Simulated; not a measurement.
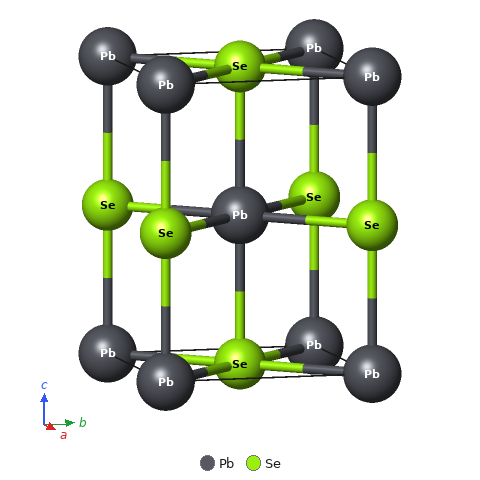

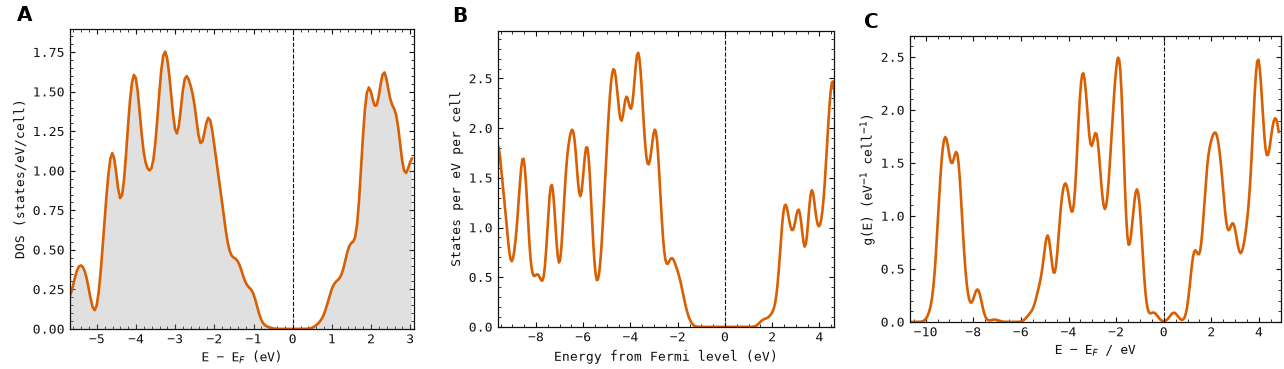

The first picture shows a structure, the second three computed total densities of states of different materials (energies from the Fermi level, put mid-gap where there is a gap; curves built from the levels of the k mesh are broadened by Gaussians of 0.3 to 0.4 eV). The structure was calculated with DFT, HSE06, plane waves, PAW, no spin polarisation.

Question: Which plot belongs to the structure shown?

Answer: C. The structure is PbSe, space group I4/mmm, 2 atoms in the cell, rocksalt type, epitaxial (xy) strain +1.0%, and the calculation gives a gap of 0.8 eV. The others: A is GaP, space group I-4m2 (No. 119), 2 atoms in the cell, zincblende type, epitaxial (xy) strain +3.0% (r2SCAN+SOC, gap 1.4 eV); B is SiC, space group P6_3mc, 4 atoms in the cell, wurtzite type, hydrostatic strain +2.0% (HSE06, gap 3.3 eV).

Time and hardware: 3 timed runs behind this (inputs of 2 to 4 atoms) needed 3.6 to 87 s of wall time each, on one NVIDIA H100 GPU, with 2 threads of AMD EPYC 7R13 (Zen 3). The hosts were shared with other jobs. The program was a development build.
